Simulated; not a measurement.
Geometry relaxation, with input and output: AlO (part 2 of 2)

Continued. System: AlO (P4/nmm, 4 atoms in the cell). Method: DFT PBE, scalar-relativistic, plane waves, PAW, no spin polarisation; cutoff 420 eV, 6×6×4 k-mesh, Gaussian smearing of 0.1 eV. The structure was made by swapping elements on the sites of another compound; it need not be a known phase. It belongs to a series of runs on one base structure; here: litharge type (P4/nmm, No. 129).

Geometry of the input (Å; fractional positions):
```
3.3393  0.0000  0.0000
0.0000  3.3393  0.0000
0.0000  0.0000  4.2196
Al 0.0000  0.5000  0.2351
Al 0.5000  0.0000  0.7649
O  0.0000  0.0000  0.0000
O  0.5000  0.5000  0.0000
```

**Log, continued**
```
SCF iter   1: F=—  HF=-2212.571858 eV  |F-HF|=—  |Δ(HF+E_count)|=         —  Δρ=9.83e-4  dr2=5.81e-4  ethr=3.31e-6  ⟨swp⟩=2.1  Hψ=2453  notcnv=0
preconditioner: auto → none  [metal: Δε(μ)=0.074 eV  Ē_g=13.412 eV  σ=0.100 eV  W_gap=0.36  n_scr=6 (ndim 8)  ℏωp=21.9 eV  f_vac=0.000  D(μ)=1.32/eV (n_scr^D=6)]
SCF iter   2: F=—  HF=-2212.571689 eV  |F-HF|=—  |Δ(HF+E_count)|=   1.70e-4  Δρ=2.08e-4  dr2=2.01e-5  ethr=3.23e-6  ⟨swp⟩=2.3  Hψ=616  notcnv=0
SCF iter   3: F=—  HF=-2212.571569 eV  |F-HF|=—  |Δ(HF+E_count)|=   1.19e-4  Δρ=8.80e-5  dr2=2.18e-6  ethr=1.12e-7  ⟨swp⟩=2.6  Hψ=554  notcnv=0
iter 4 did not close the SCF: its close was put off for the readings that it lacked (scf_convergence_deferred on its scf_iter line)
SCF iter   4: F=-2212.571570 eV  HF=-2212.571570 eV  |F-HF|=1.80e-8  |Δ(HF+E_count)|=   9.21e-8  Δρ=9.91e-6  dr2=2.69e-8  ethr=1.21e-8  ⟨swp⟩=2.8  Hψ=636  notcnv=0
iter 5 did not close the SCF: its close was put off for the readings that it lacked (scf_convergence_deferred on its scf_iter line)
SCF iter   5: F=-2212.571570 eV  HF=-2212.571570 eV  |F-HF|=2.04e-10  |Δ(HF+E_count)|=   2.08e-8  Δρ=7.75e-7  dr2=2.12e-10  ethr=1.49e-10  ⟨swp⟩=2.2  Hψ=613  notcnv=0
SCF iter   6: F=-2212.571570 eV  HF=-2212.571570 eV  |F-HF|=5.46e-12  |Δ(HF+E_count)|=  2.67e-10  Δρ=1.35e-7  dr2=5.51e-12  ethr=1.18e-12  ⟨swp⟩=1.0  Hψ=1138  notcnv=0
SCF 7 converged in 6 iterations: F = -2212.571570 eV  dr2 = 5.51e-12
relax step   7: F+E_penalty+E_count = -2212.57156953 eV  Δ(F+E_penalty+E_count) = +2.427e-4 eV  max|allowed force component| = 2.341e-3 eV/Å  Δτ_max = 0.0033 Å  P = +0.085 GPa  Ω = 51.664 Å³  energy of the carried Pulay correction = -1.116e-3 eV  (6 SCF iters, dr2 threshold 4.00e-7 eV, accepted)
iter 1 solved again at ethr=1.97e-8 eV; its pass at ethr=3.10e-3 eV (dr2=3.55e-6 eV) is discarded
SCF iter   1: F=—  HF=-2212.572773 eV  |F-HF|=—  |Δ(HF+E_count)|=         —  Δρ=7.31e-5  dr2=2.10e-7  ethr=1.97e-8  ⟨swp⟩=3.1  Hψ=3500  notcnv=0
preconditioner: auto → none  [metal: Δε(μ)=0.076 eV  Ē_g=13.429 eV  σ=0.100 eV  W_gap=0.37  n_scr=6 (ndim 8)  ℏωp=21.9 eV  f_vac=0.000  D(μ)=1.32/eV (n_scr^D=6)]
SCF iter   2: F=—  HF=-2212.572669 eV  |F-HF|=—  |Δ(HF+E_count)|=   1.04e-4  Δρ=3.59e-5  dr2=4.45e-8  ethr=1.17e-9  ⟨swp⟩=2.0  Hψ=663  notcnv=0
iter 3 did not close the SCF: its close was put off for the readings that it lacked (scf_convergence_deferred on its scf_iter line)
SCF iter   3: F=-2212.572673 eV  HF=-2212.572673 eV  |F-HF|=5.38e-8  |Δ(HF+E_count)|=   3.87e-6  Δρ=4.27e-6  dr2=1.10e-9  ethr=2.47e-10  ⟨swp⟩=2.0  Hψ=646  notcnv=0
iter 4 did not close the SCF: its close was put off for the readings that it lacked (scf_convergence_deferred on its scf_iter line)
SCF iter   4: F=-2212.572673 eV  HF=-2212.572673 eV  |F-HF|=5.67e-10  |Δ(HF+E_count)|=   5.35e-8  Δρ=6.35e-7  dr2=8.22e-11  ethr=6.13e-12  ⟨swp⟩=2.3  Hψ=659  notcnv=0
iter 5 did not close the SCF: its close was put off for the readings that it lacked (scf_convergence_deferred on its scf_iter line)
SCF iter   5: F=-2212.572673 eV  HF=-2212.572673 eV  |F-HF|=8.19e-12  |Δ(HF+E_count)|=  5.91e-10  Δρ=2.18e-7  dr2=1.11e-11  ethr=1.00e-12  ⟨swp⟩=2.8  Hψ=689  notcnv=0
SCF iter   6: F=-2212.572673 eV  HF=-2212.572673 eV  |F-HF|=4.55e-13  |Δ(HF+E_count)|=  1.05e-11  Δρ=9.43e-9  dr2=1.17e-14  ethr=1.00e-12  ⟨swp⟩=1.2  Hψ=909  notcnv=0
SCF 8 converged in 6 iterations: F = -2212.572673 eV  dr2 = 1.17e-14
relax step   8: F+E_penalty+E_count = -2212.57267284 eV  Δ(F+E_penalty+E_count) = -1.103e-3 eV  max|allowed force component| = 2.234e-3 eV/Å  Δτ_max = 0.0000 Å  P = +0.098 GPa  Ω = 51.664 Å³  stress off target by 1.14e-1 GPa  SCF on the basis re-selected at this cell (its energy is not comparable with the rows above)  (6 SCF iters)
```

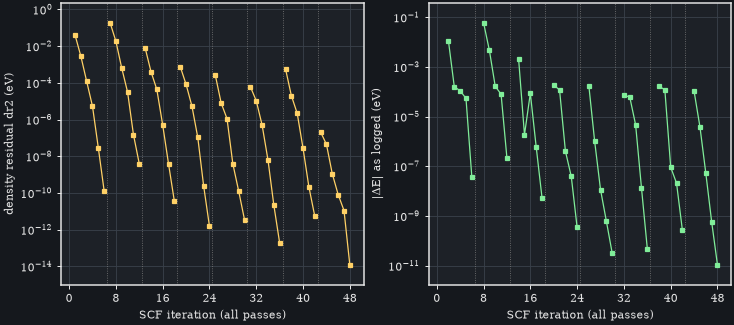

Fig. 1: Convergence of the self-consistent field: density residual dr2 and size of the energy change against the SCF iteration. The dotted lines part the SCF passes of the relaxation: geometry steps, rejected trials and re-solves on a re-selected basis. The 8 passes take 6 iterations each, 48 in all.

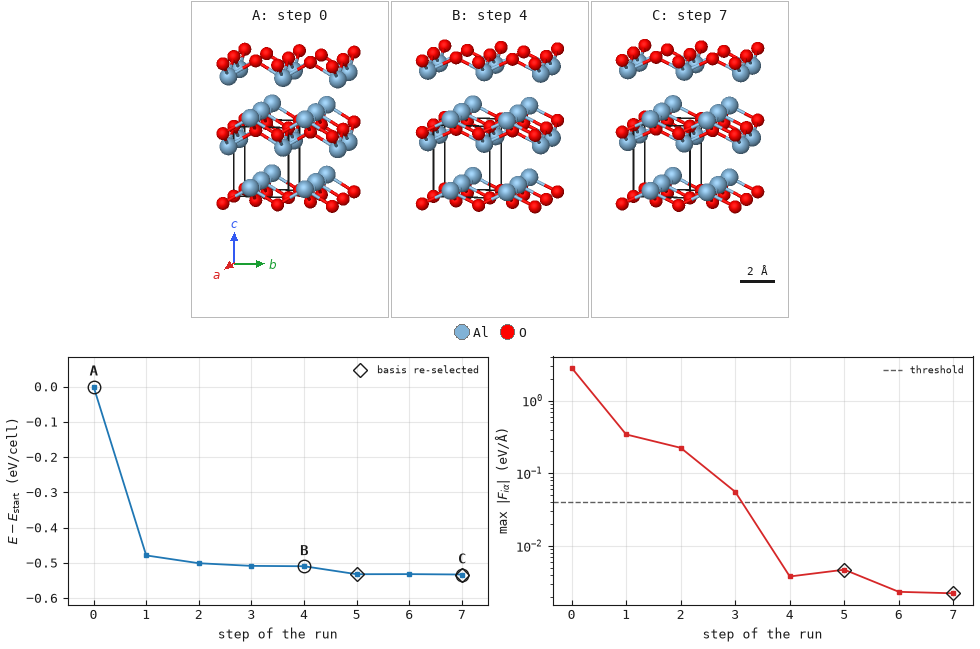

Fig. 2: Frames of the relaxation (ball-and-stick view of the cell of the calculation, repeated 2 × 2 × 2, seen slightly off an axis) above the curves, on which the letters mark them (the first geometry is step 0 here and step 1 in the log).

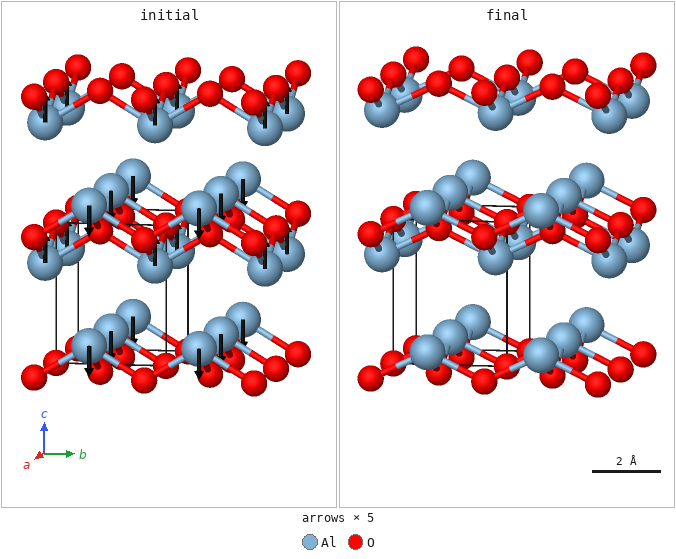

Fig. 3: Before (left) and after (right) the relaxation, at one scale (ball-and-stick view of the cell of the calculation, repeated 2 × 2 × 2, seen slightly off an axis). The black arrows give the displacements (without the part carried along by the change of the cell), magnified 5 times. Over 5 geometry steps the energy falls by 0.532 eV per cell of the calculation. The largest force component goes from 2.8 to 0.0022 eV/Å. The pressure goes from 2.45 to 0.10 GPa. The largest moves relative to the cell, 0.19 Å, are those of Al1 and Al2. O stays in place. The drawn cell changes as follows: a = b 3.339 → 3.451 Å (+3.3 %), c 4.220 → 4.339 Å (+2.8 %); the volume changes by +9.8 %. Among the contacts that change: Al1–O3 1.942 → 1.916 Å. Among the angles that change: O3–Al1–O3 118.6° → 128.4°, Al1–O3–Al1 118.6° → 128.4°, Al1–O3–Al2 105.1° → 100.9°. The space group stays P4/nmm (No. 129). The energy change given includes the shifts at the re-selections in mid-walk, which come without any move. A last SCF at the same geometry on a re-selected plane-wave basis shifts the energy by −1.1 meV per cell of the calculation. (Atoms are counted from 1 in the order of the input.)

```
basis re-selected at this cell: Δ(F+E_penalty+E_count) = -1.103e-3 eV, ΔP = +0.013 GPa vs the last step (what re-selecting the basis moved, of the pressure what is left beyond the Pulay correction that the steps carried, after the strain that the cell walked since its last selection, with what the two solves' SCF thresholds leave and, on support functions, any second-order correction that the steps lacked; it is no measure of the basis error at this ecutwfc). This SCF's stress stands 1.14e-1 GPa from its target on what of the cell is left free (relax.cell.stress_tol is 4.00e-1 GPa) and its largest allowed force component is 2.23e-3 eV/Å (relax.f_tol is 4.00e-2 eV/Å): within both
SCF converged after 6 iterations
Free energy (F): -2212.572673 eV
Harris-Foulkes:  -2212.572673 eV  (|F-HF|=4.55e-13)
Internal energy: -2212.566049 eV  (E = F + TS)
E sigma→0 (E₀):  -2212.569361 eV
Entropy (-TS):   -0.006624 eV (-1.656 meV/atom)
Fermi energy:    7.246074 eV
--- Per-component energies (eV) ---
  E_band       = -30.279902
  E_kinetic    = 405.832505
  E_local      = -1081.753291  (includes V_loc(G=0)·N_el)
  E_nonlocal   = 114.299930
  E_hartree    = 429.626173
  E_xc         = -228.388687
  E_vxc        = -248.235836  (∫ρ·V_xc dr)
  E_paw        = -1251.517130  (= ΣΔE_a)
  E_vpaw       = -79.680518  (= ΣTr[D̂ρ^β])
  E_aug_tail   = 0.004960  (compensation charges beyond the density's cutoff)
  E_ewald      = -600.670509
  E_smearing   = -0.006624  (= −TS)
  E_closure    = 0.000000  (closes the sum)
  Σ components = -2212.572673   (vs F -2212.572673, Δ=0.00e0)
--- Forces (eV/Å), atoms counted from 1 ---
  atom   1  Al     0.00000000     0.00000000    -0.00223408
  atom   2  Al    -0.00000000    -0.00000000     0.00223408
  atom   3  O     -0.00000000    -0.00000000     0.00000000
  atom   4  O      0.00000000     0.00000000     0.00000000
  max |Σ_I F_I| component: 0.00e0 eV/Å
--- Stress (GPa, compression-positive) ---
        0.090553       0.000000      -0.000000
        0.000000       0.090553      -0.000000
       -0.000000      -0.000000       0.114272
  P = ⅓ Tr σ = 0.0985 GPa (0.985 kbar)
--- Band table (eV; the first three rows and the last of 30) ---
  k-point 0: bands = ["-14.7107", "-11.7428", "-0.8785", "-0.8785", "-0.2965", "2.7382", "2.9118", "3.4895", "3.4895", "10.5454", "13.3105", "13.4379", "14.3587"]
  k-point 1: bands = ["-14.6940", "-11.7387", "-1.0251", "-0.8606", "-0.8606", "2.6636", "3.4917", "3.4917", "4.3977", "10.5214", "11.6302", "13.1693", "13.1693"]
  k-point 2: bands = ["-14.6772", "-11.7347", "-1.5170", "-0.8434", "-0.8434", "2.5887", "3.4940", "3.4940", "6.2022", "9.1332", "11.6871", "12.5459", "12.5459"]
  k-point 29: bands = ["-13.0511", "-13.0511", "-2.5625", "-2.5625", "1.1671", "1.1671", "4.1193", "4.1193", "7.1087", "7.1087", "11.3923", "11.3923", "14.8359"]
--- Relaxed structure (6 steps of the walk, 6 accepted, 2 SCFs on fresh bases) ---
  F+E_penalty+E_count = -2212.57267284 eV   max|allowed force component| = 2.234e-3 eV/Å   (the final SCF, on the basis selected at the relaxed cell)
  cell:  # Å, volume = 51.6635 Å³
    - [3.4506134632201637, 2.5162892605563113e-33, 1.1579431777549278e-33]
    - [-1.5810313053052927e-33, 3.4506134632201637, -1.781443724287654e-34]
    - [-1.1817728836857999e-33, -2.2510090537528873e-34, 4.339016119998765]
  atoms:
    - { symbol: Al, position: [2.103066373595484e-34, 0.5, 0.1922366234942472] }
    - { symbol: Al, position: [0.5, 9.01154838795315e-36, 0.8077633765057528] }
    - { symbol: O, position: [-5.237963000028809e-35, -2.343002580867823e-35, -1.1562628176194447e-19] }
    - { symbol: O, position: [0.5, 0.5, -1.1562628176194505e-19] }
```

**Trajectory as extended XYZ (Å, eV, eV/Å), 8 frames, from step=1 to step=8**
```
4
Lattice="3.3393 0.0000 0.0000 0.0000 3.3393 0.0000 0.0000 0.0000 4.2196" Properties=species:S:1:pos:R:3:forces:R:3 step=1 energy=-2212.03949 pressure_GPa=2.45
Al    0.0000    1.6697    0.9920    0.0000   0.0000  -2.8251
Al    1.6697    0.0000    3.2275    0.0000   0.0000   2.8251
O     0.0000    0.0000    0.0000    0.0000   0.0000   0.0000
O     1.6697    1.6697    0.0000    0.0000   0.0000   0.0000
4
Lattice="3.4635 0.0000 0.0000 0.0000 3.4635 0.0000 0.0000 0.0000 4.4292" Properties=species:S:1:pos:R:3:forces:R:3 step=2 energy=-2212.51849 pressure_GPa=-3.99
Al    0.0000    1.7318    0.8545    0.0000   0.0000  -0.3420
Al    1.7318    0.0000    3.5747    0.0000   0.0000   0.3420
O     0.0000    0.0000    0.0000    0.0000   0.0000   0.0000
O     1.7318    1.7318    0.0000    0.0000   0.0000   0.0000
4
Lattice="3.4646 0.0000 0.0000 0.0000 3.4646 0.0000 0.0000 0.0000 4.2776" Properties=species:S:1:pos:R:3:forces:R:3 step=3 energy=-2212.54067 pressure_GPa=-1.68
Al    0.0000    1.7323    0.8374    0.0000   0.0000  -0.2239
Al    1.7323    0.0000    3.4402    0.0000   0.0000   0.2239
O     0.0000    0.0000    0.0000    0.0000   0.0000   0.0000
O     1.7323    1.7323    0.0000    0.0000   0.0000   0.0000
4
Lattice="3.4511 0.0000 0.0000 0.0000 3.4511 0.0000 0.0000 0.0000 4.3197" Properties=species:S:1:pos:R:3:forces:R:3 step=4 energy=-2212.54820 pressure_GPa=-0.66
Al    0.0000    1.7255    0.8355    0.0000   0.0000  -0.0555
Al    1.7255    0.0000    3.4842    0.0000   0.0000   0.0555
O     0.0000    0.0000    0.0000    0.0000   0.0000   0.0000
O     1.7255    1.7255    0.0000    0.0000   0.0000   0.0000
4
Lattice="3.4448 0.0000 0.0000 0.0000 3.4448 0.0000 0.0000 0.0000 4.3233" Properties=species:S:1:pos:R:3:forces:R:3 step=5 energy=-2212.54922 pressure_GPa=-0.02
Al    0.0000    1.7224    0.8345    0.0000   0.0000   0.0038
Al    1.7224    0.0000    3.4888    0.0000   0.0000  -0.0038
O     0.0000    0.0000    0.0000    0.0000   0.0000   0.0000
O     1.7224    1.7224    0.0000    0.0000   0.0000   0.0000
4
Lattice="3.4448 0.0000 0.0000 0.0000 3.4448 0.0000 0.0000 0.0000 4.3233" Properties=species:S:1:pos:R:3:forces:R:3 step=6 energy=-2212.57181 pressure_GPa=0.73
Al    0.0000    1.7224    0.8345    0.0000   0.0000   0.0047
Al    1.7224    0.0000    3.4888    0.0000   0.0000  -0.0047
O     0.0000    0.0000    0.0000    0.0000   0.0000   0.0000
O     1.7224    1.7224    0.0000    0.0000   0.0000   0.0000
4
Lattice="3.4506 0.0000 0.0000 0.0000 3.4506 0.0000 0.0000 0.0000 4.3390" Properties=species:S:1:pos:R:3:forces:R:3 step=7 energy=-2212.57157 pressure_GPa=0.09
Al    0.0000    1.7253    0.8341    0.0000   0.0000  -0.0023
Al    1.7253    0.0000    3.5049    0.0000   0.0000   0.0023
O     0.0000    0.0000    0.0000    0.0000   0.0000   0.0000
O     1.7253    1.7253    0.0000    0.0000   0.0000   0.0000
4
Lattice="3.4506 0.0000 0.0000 0.0000 3.4506 0.0000 0.0000 0.0000 4.3390" Properties=species:S:1:pos:R:3:forces:R:3 step=8 energy=-2212.57267 pressure_GPa=0.10
Al    0.0000    1.7253    0.8341    0.0000   0.0000  -0.0022
Al    1.7253    0.0000    3.5049    0.0000   0.0000   0.0022
O     0.0000    0.0000    0.0000    0.0000   0.0000   0.0000
O     1.7253    1.7253    0.0000    0.0000   0.0000   0.0000
```

**Results in brief**

```json
{"quantity": "outcome", "value": "converged"}
{"quantity": "space group (tolerance 0.01 Å)", "value": "P4/nmm (129)"}
{"quantity": "electrons treated", "value": "18"}
{"quantity": "free energy", "value": "−2212.5727 eV"}
{"quantity": "Fermi energy", "value": "7.246 eV"}
{"quantity": "gap on the k-point mesh", "value": "none (metallic)"}
{"quantity": "pressure", "value": "0.10 GPa"}
{"quantity": "final volume", "value": "51.66 Å³"}
{"quantity": "largest force (length of the vector) at the end", "value": "0.002 eV/Å"}
{"quantity": "final cell", "value": "a = 3.451 Å, b = 3.451 Å, c = 4.339 Å, α = 90.00°, β = 90.00°, γ = 90.00°"}
{"quantity": "wall time", "value": "5.9 s"}
{"quantity": "peak memory", "value": "0.33 GiB"}
```

Hardware used: one thread of Intel Xeon 6975P-C (Granite Rapids). The host was shared with other jobs. The program was a development build.
